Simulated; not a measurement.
**What a change does: band-structure calculation on GaSb**

System: GaSb (P6₃mc, 4 atoms in the cell).
Method of the first run: DFT, PBE, plane waves, PAW, no spin polarisation.

The structure was built on a prototype by a generator. The geometry comes from this level: r2SCAN (a point of a series of strains). Text and figures count atoms from 1; the logs count them from 0 in places.

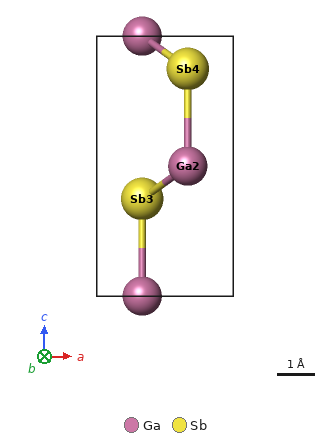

**Figure 1.** The input geometry (ball-and-stick view of the cell of the calculation, along the b axis; atoms are numbered from 1 in the order of the input). An atom can appear more than once, as a periodic image. Near neighbours in the periodic cell (some may lie outside the picture): Ga has 4 Sb at 2.65 to 2.66 Å; Sb has 4 Ga at 2.65 to 2.66 Å.

Input, the first run:
```yaml
crystal:
  lattice:
    - [4.323638797, 0.0, 0.0]
    - [-2.1618193985, 3.744381035, 0.0]
    - [0.0, 0.0, 7.1199593286]
  atoms:
    - { symbol: Ga, position: [0.3333333333, 0.6666666667, 0.0004501405] }
    - { symbol: Ga, position: [0.6666666667, 0.3333333333, 0.5004501405] }
    - { symbol: Sb, position: [0.3333333333, 0.6666666667, 0.3745498595] }
    - { symbol: Sb, position: [0.6666666667, 0.3333333333, 0.8745498595] }
kpoints:
  mp_grid: { grid: [12, 12, 4] }
  band_path:
    path:
      - [0.0, 0.0, 0.0]
      - [0.5, 0.0, 0.0]
      - [0.3333333333, 0.3333333333, 0.0]
      - [0.0, 0.0, 0.5]
      - [0.5, 0.0, 0.5]
      - [0.3333333333, 0.3333333333, 0.5]
      - [0.0, 0.0, -0.00415]
    npoints: 1
hamiltonian:
  xc: pbe
scf:
  occupations: { method: fermi_dirac, width: 0.02 }
  n_extra_bands: 5
output:
  forces: true
  stress: true
  eigenvalues: true
  write_density: true
  write_potential: true
  elf: true
  volumetric_format: npy
```

Command:
```bash
dft run input.yaml --threads 2 --pin off --max-ram 20275MiB --backend cpu --events-out ev --progress --plain --runs-dir out
```

Hardware: 2 threads of AMD EPYC (Zen 3), 144 GiB of memory available, shared host.

Output, shortened to warnings, some set-up lines, iterations and results (the first run):
```
Basis set: ecut = 420 eV, 2249 PW (Γ), exchange–correlation on 60×60×96 points (8 copies of the dense FFT grid, shifted against one another)
Symmetry: 12 space group operations
k-points: 57 of 576 (time reversal used)
Initial density: superposition of atomic densities (neutral atoms: chi_scale 0, normalization atom), corrected by the library's trained network
[...]
SCF iter   1: F=—  HF=-20535.604986 eV  |F-HF|=—  |Δ(HF+E_count)|=         —  Δρ=1.18e-3  dr2=2.16e-3  ethr=1.77e-3  ⟨swp⟩=7.0  Hψ=7930  notcnv=0
SCF iter   2: F=—  HF=-20535.601958 eV  |F-HF|=—  |Δ(HF+E_count)|=   3.03e-3  Δρ=7.19e-4  dr2=9.01e-4  ethr=3.86e-6  ⟨swp⟩=2.5  Hψ=4213  notcnv=0  defer=17
SCF iter   3: F=—  HF=-20535.602004 eV  |F-HF|=—  |Δ(HF+E_count)|=   4.65e-5  Δρ=3.43e-4  dr2=2.09e-4  ethr=1.61e-6  ⟨swp⟩=2.0  Hψ=2846  notcnv=0  defer=18
SCF iter   4: F=—  HF=-20535.602125 eV  |F-HF|=—  |Δ(HF+E_count)|=   1.21e-4  Δρ=1.71e-4  dr2=2.93e-5  ethr=3.73e-7  ⟨swp⟩=3.0  Hψ=3503  notcnv=0  defer=18
SCF iter   5: F=—  HF=-20535.602114 eV  |F-HF|=—  |Δ(HF+E_count)|=   1.15e-5  Δρ=5.29e-5  dr2=3.80e-6  ethr=5.24e-8  ⟨swp⟩=2.0  Hψ=3423  notcnv=0  defer=18
SCF iter   6: F=—  HF=-20535.602118 eV  |F-HF|=—  |Δ(HF+E_count)|=   4.28e-6  Δρ=1.15e-5  dr2=1.81e-7  ethr=6.79e-9  ⟨swp⟩=2.0  Hψ=2854  notcnv=0  defer=18
SCF iter   7: F=-20535.602119 eV  HF=-20535.602119 eV  |F-HF|=8.44e-10  |Δ(HF+E_count)|=   3.39e-7  Δρ=3.21e-6  dr2=1.23e-8  ethr=1.79e-10  ⟨swp⟩=12.8  Hψ=13390  notcnv=0
SCF 1 converged in 7 iterations: F = -20535.602119 eV  dr2 = 1.23e-8
NSCF: frozen V_eff on 7 k-points
SCF converged after 7 iterations
Free energy (F): -20535.602119 eV
Harris-Foulkes:  -20535.602119 eV  (|F-HF|=8.44e-10)
Internal energy: -20535.601978 eV  (E = F + TS)
E sigma→0 (E₀):  -20535.602048 eV
Entropy (-TS):   -0.000140 eV (-0.035 meV/atom)
Fermi energy:    7.734905 eV
--- Per-component energies (eV) ---
  E_band       = -526.065542
  E_kinetic    = 645.971471
  E_local      = -7858.812256  (includes V_loc(G=0)·N_el)
  E_nonlocal   = 1574.409104
  E_hartree    = 3617.108643
  E_xc         = -414.638097
  E_vxc        = -307.932538  (∫ρ·V_xc dr)
  E_paw        = -13129.675243  (= ΣΔE_a)
  E_vpaw       = -1813.909309  (= ΣTr[D̂ρ^β])
  E_aug_tail   = -0.000222  (compensation charges beyond the density's cutoff)
  E_ewald      = -4969.965377
  E_smearing   = -0.000140  (= −TS)
  E_closure    = 0.000000  (closes the sum)
  Σ components = -20535.602119   (vs F -20535.602119, Δ=0.00e0)
--- Forces (eV/Å), atoms counted from 1 ---
  atom   1  Ga     0.00000000     0.00000000     0.00490246
  atom   2  Ga     0.00000000    -0.00000000     0.00490246
  atom   3  Sb     0.00000000     0.00000000    -0.00490261
  atom   4  Sb    -0.00000000    -0.00000000    -0.00490261
  max |Σ_I F_I| component: 3.11e-7 eV/Å
--- Stress (GPa, compression-positive) ---
        1.876927      -0.000000       0.000000
        0.000000       1.876927      -0.000000
        0.000000      -0.000000       2.000909
  P = ⅓ Tr σ = 1.9183 GPa (19.183 kbar)
```

For the second run the input was changed thus:
```diff
-    - [0.0, 0.0, 7.1199593286]
+    - [0.0, 0.0, 7.3335581084]
-    - { symbol: Ga, position: [0.3333333333, 0.6666666667, 0.0004501405] }
-    - { symbol: Ga, position: [0.6666666667, 0.3333333333, 0.5004501405] }
-    - { symbol: Sb, position: [0.3333333333, 0.6666666667, 0.3745498595] }
-    - { symbol: Sb, position: [0.6666666667, 0.3333333333, 0.8745498595] }
+    - { symbol: Ga, position: [0.3333333333, 0.6666666667, 0.0020307753] }
+    - { symbol: Ga, position: [0.6666666667, 0.3333333333, 0.5020307753] }
+    - { symbol: Sb, position: [0.3333333333, 0.6666666667, 0.3729692247] }
+    - { symbol: Sb, position: [0.6666666667, 0.3333333333, 0.8729692247] }
-      - [0.0, 0.0, -0.00415]
+      - [0.0, 0.0, -0.041341]
```

Predict how the results change.

With the same functional and potentials, the second run lies 2.1 meV per atom lower. The pressure goes from 1.92 to 0.45 GPa. The largest force goes from 0.005 to 0.031 eV/Å. The volume per atom goes from 28.82 to 29.68 Å³. The number of SCF iterations is the same. The plane waves at Γ go from 2249 to 2323.

Output, shortened to warnings, some set-up lines, iterations and results (the second run):
```
Basis set: ecut = 420 eV, 2323 PW (Γ), exchange–correlation on 60×60×100 points (8 copies of the dense FFT grid, shifted against one another)
Symmetry: 12 space group operations
k-points: 57 of 576 (time reversal used)
Initial density: superposition of atomic densities (neutral atoms: chi_scale 0, normalization atom), corrected by the library's trained network
[...]
SCF iter   1: F=—  HF=-20535.613032 eV  |F-HF|=—  |Δ(HF+E_count)|=         —  Δρ=1.20e-3  dr2=2.56e-3  ethr=1.77e-3  ⟨swp⟩=6.8  Hψ=7894  notcnv=0
SCF iter   2: F=—  HF=-20535.610173 eV  |F-HF|=—  |Δ(HF+E_count)|=   2.86e-3  Δρ=7.41e-4  dr2=1.06e-3  ethr=4.58e-6  ⟨swp⟩=2.9  Hψ=4113  notcnv=0  defer=19
SCF iter   3: F=—  HF=-20535.610274 eV  |F-HF|=—  |Δ(HF+E_count)|=   1.01e-4  Δρ=3.63e-4  dr2=2.27e-4  ethr=1.90e-6  ⟨swp⟩=2.0  Hψ=2881  notcnv=0  defer=20
SCF iter   4: F=—  HF=-20535.610408 eV  |F-HF|=—  |Δ(HF+E_count)|=   1.34e-4  Δρ=1.82e-4  dr2=3.44e-5  ethr=4.05e-7  ⟨swp⟩=3.0  Hψ=3483  notcnv=0  defer=20
SCF iter   5: F=—  HF=-20535.610408 eV  |F-HF|=—  |Δ(HF+E_count)|=   2.57e-8  Δρ=5.66e-5  dr2=4.68e-6  ethr=6.14e-8  ⟨swp⟩=2.0  Hψ=3425  notcnv=0  defer=20
SCF iter   6: F=—  HF=-20535.610412 eV  |F-HF|=—  |Δ(HF+E_count)|=   4.19e-6  Δρ=1.25e-5  dr2=2.28e-7  ethr=8.36e-9  ⟨swp⟩=2.0  Hψ=3425  notcnv=0  defer=20
SCF iter   7: F=-20535.610413 eV  HF=-20535.610413 eV  |F-HF|=9.36e-9  |Δ(HF+E_count)|=   4.24e-7  Δρ=2.41e-6  dr2=1.03e-8  ethr=1.79e-10  ⟨swp⟩=13.2  Hψ=13521  notcnv=0
SCF 1 converged in 7 iterations: F = -20535.610413 eV  dr2 = 1.03e-8
NSCF: frozen V_eff on 7 k-points
SCF converged after 7 iterations
Free energy (F): -20535.610413 eV
Harris-Foulkes:  -20535.610413 eV  (|F-HF|=9.36e-9)
Internal energy: -20535.610306 eV  (E = F + TS)
E sigma→0 (E₀):  -20535.610360 eV
Entropy (-TS):   -0.000106 eV (-0.027 meV/atom)
Fermi energy:    7.397840 eV
--- Per-component energies (eV) ---
  E_band       = -543.698800
  E_kinetic    = 644.481112
  E_local      = -7934.501611  (includes V_loc(G=0)·N_el)
  E_nonlocal   = 1574.188193
  E_hartree    = 3646.424332
  E_xc         = -413.889505
  E_vxc        = -306.897971  (∫ρ·V_xc dr)
  E_paw        = -13129.592563  (= ΣΔE_a)
  E_vpaw       = -1813.811502  (= ΣTr[D̂ρ^β])
  E_aug_tail   = -0.000241  (compensation charges beyond the density's cutoff)
  E_ewald      = -4922.720024
  E_smearing   = -0.000106  (= −TS)
  E_closure    = -0.000000  (closes the sum)
  Σ components = -20535.610413   (vs F -20535.610413, Δ=0.00e0)
--- Forces (eV/Å), atoms counted from 1 ---
  atom   1  Ga    -0.00000000    -0.00000000     0.03122700
  atom   2  Ga    -0.00000000     0.00000000     0.03122700
  atom   3  Sb     0.00000000    -0.00000000    -0.03122991
  atom   4  Sb    -0.00000000     0.00000000    -0.03122991
  max |Σ_I F_I| component: 5.81e-6 eV/Å
--- Stress (GPa, compression-positive) ---
        1.281902       0.000000       0.000000
        0.000000       1.281902       0.000000
        0.000000       0.000000      -1.219314
  P = ⅓ Tr σ = 0.4482 GPa (4.482 kbar)
```

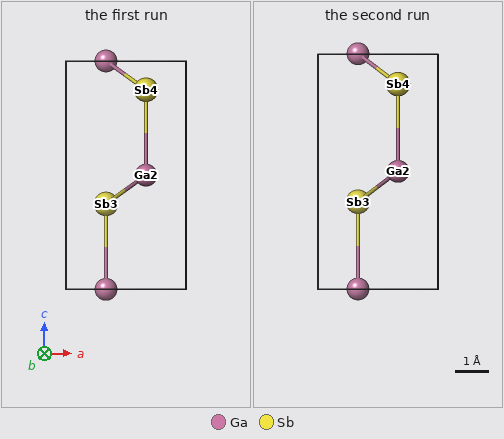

**Figure 2.** The two input geometries at one scale (ball-and-stick view of the cell of the calculation, along the b axis). The largest moves relative to the cell, 0.012 Å, are those of Ga and Sb atoms. Largest moves by element: Sb 0.012 Å, Ga 0.012 Å. (The mean shift of all atoms is removed.) Cell: a = b stay at 4.324 Å, c 7.120 → 7.334 Å (+3.0 %). Volume +3.0 %. Among the contacts that change: Ga–Sb 2.664 → 2.720 Å, Ga–Sb 2.652 → 2.670 Å.

The two runs side by side:

| quantity | the first run | the second run |
| --- | --- | --- |
| outcome | converged | converged |
| free energy per atom (eV) | −5133.9005 | −5133.9026 |
| gap on the mesh (eV) | 0.00 | 0.00 |
| pressure (GPa) | 1.92 | 0.45 |
| volume per atom (Å³) | 28.82 | 29.68 |
| largest force (eV/Å) | 0.005 | 0.031 |
| SCF iterations | 7 | 7 |
| irreducible k-points | 57 | 57 |
| plane waves at Γ | 2249 | 2323 |
| wall time (shared host) | 8.4 s | 8.9 s |
